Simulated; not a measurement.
NbTe2: several calculations on one system

### Relaxation

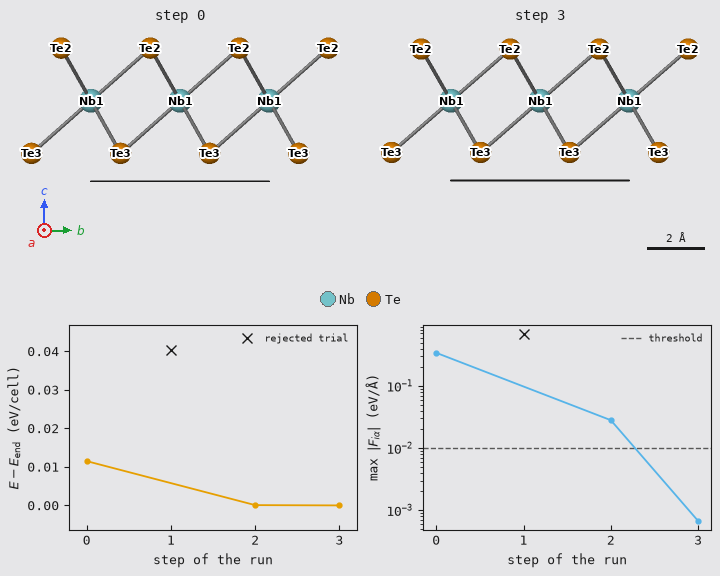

First and last geometry of a relaxation of a slab of composition NbTe$_{2}$, with the history of the run. A ball-and-stick model of the 2 × 2 repeat of the cell, outlined in the plane, without the vacuum, seen along the a axis.

Case: biaxial strain +0.020, atoms relaxed.

Method: DFT PBE+D3(BJ), scalar-relativistic, plane waves, PAW. (plane-wave cutoff 420 eV; k-point mesh 15 × 15 × 1; occupations gaussian; smearing width 0.1 eV; no spin polarisation; atoms relaxed in a fixed cell; force threshold 0.01 eV/Å; at most 40 steps)

Read the history and describe the run.

It converged. After 2 accepted moves (3 points after the start) the energy has fallen by 11.5 meV per cell of the calculation. The largest force component goes from 0.34 to 0.00067 eV/Å. The line search rejected the trial step at point 1 of the run, counted from 0. The largest moves relative to the layer's centre, 0.033 Å, are those of Te2 and Te3. Te3 goes along the normal (+c). Nb stays in place. The lattice vectors keep their values. Among the contacts that change: Nb1–Te2 2.829 → 2.807 Å.

```tsv
step	E − E(0), meV/atom	largest force component, eV/Å	note
0	0.00	0.3414	
1	9.65	0.6836	rejected
2	-3.81	0.0281	
3	-3.83	0.0007
```

Limits of the set-up: the cell has an odd number of electrons but was run without spin polarisation.

### Relaxation

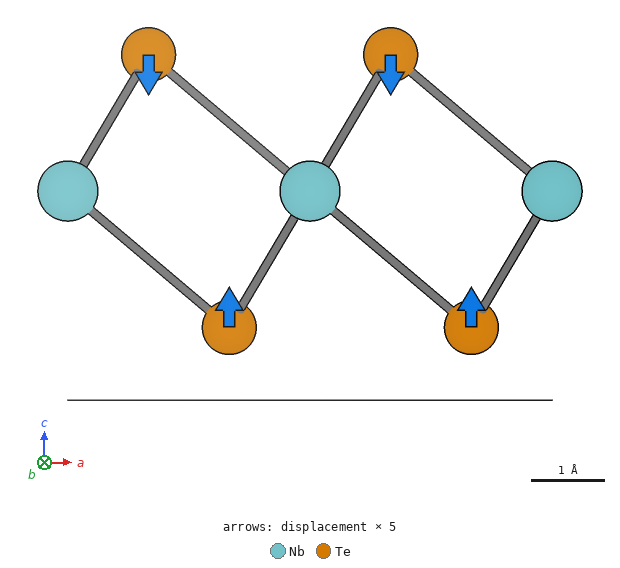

A relaxation of a slab of composition NbTe2. The starting structure is drawn; blue arrows show the displacements, magnified 5 times.

A ball-and-stick model of the 2 × 2 repeat of the cell, outlined in the plane, without the vacuum, seen along the b axis.

Case: biaxial strain +0.070, atoms relaxed.

Computed with DFT PBE+D3(BJ), scalar-relativistic, plane waves, PAW. (plane-wave cutoff 420 eV; k-point mesh 15 × 15 × 1; occupations gaussian; smearing width 0.1 eV; no spin polarisation; atoms relaxed in a fixed cell; force threshold 0.01 eV/Å; at most 40 steps)

What did the optimiser do to the structure, and how much energy did it gain?

The largest moves relative to the layer's centre, 0.11 Å, are those of Te atoms. Nb stays in place. The cell stays as it was. Among the contacts that change: Nb–Te 2.907 → 2.835 Å. Bond angles that change, for instance: Nb–Te–Nb 82.8° → 85.4°, Te–Nb–Te 97.2° → 94.6°, Te–Nb–Te 82.8° → 85.4°. Over 3 accepted moves (4 points after the start) the energy falls by 0.121 eV per cell of the calculation. The largest force component goes from 1 to 0.0021 eV/Å. 1 step only repeated the SCF at the same geometry.

Limits of the set-up: the cell has an odd number of electrons but was run without spin polarisation.

### A change

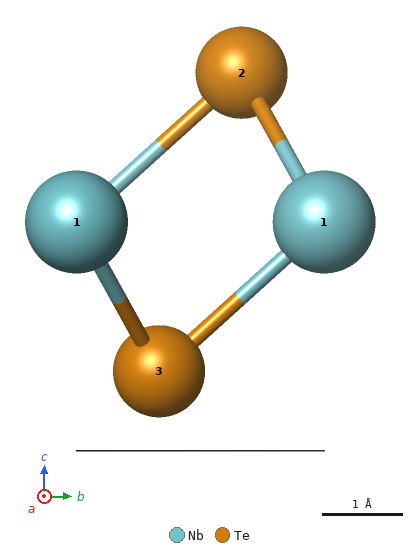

This is a slab of composition NbTe2. The picture is a ball-and-stick view of the 2 × 1 repeat of the cell, outlined in the plane, without the vacuum, seen along the a axis.

Method: DFT PBE+D3(BJ), scalar-relativistic, plane waves, PAW. Settings: plane-wave cutoff 420 eV; k-point mesh 15 × 15 × 1; occupations gaussian; smearing width 0.1 eV; no spin polarisation.

Change: The sheet is strained in its plane (biaxially) by +7.0 %. The atoms are relaxed.

Question: Predict the response.

Answer: The energy rises by 73.7 meV per atom. In the plane the drawn cell goes a 7.188 → 7.692 Å (+7.0 %), b 3.594 → 3.846 Å (+7.0 %). The largest moves relative to the cell and the layer's centre, 0.11 Å, are those of Te2 and Te3. Te3 goes along the normal (+c). Nb stays in place. Some distances before and after: Nb–Te 2.798 → 2.835 Å. The space group stays P-3m1 (No. 164).

The changed structure in the same view:

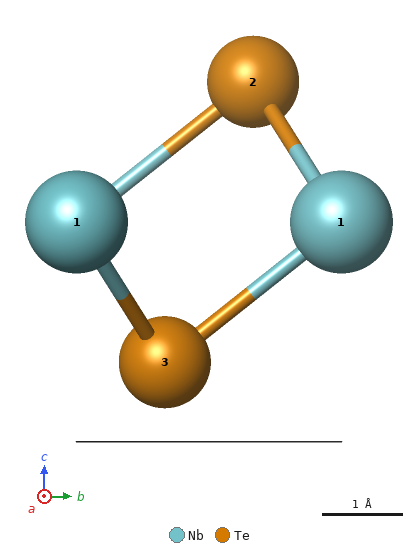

Limits of the set-up: the cell has an odd number of electrons but was run without spin polarisation.

Wall time of the runs with 3 atoms in the input, where recorded: PBE+D3(BJ) relaxation (2 runs), 66 to 77 s each; PBE+D3(BJ) cell relaxation, 86 s. They ran on one thread (processor not recorded). This isn't a like-for-like benchmark. The program was a development build.
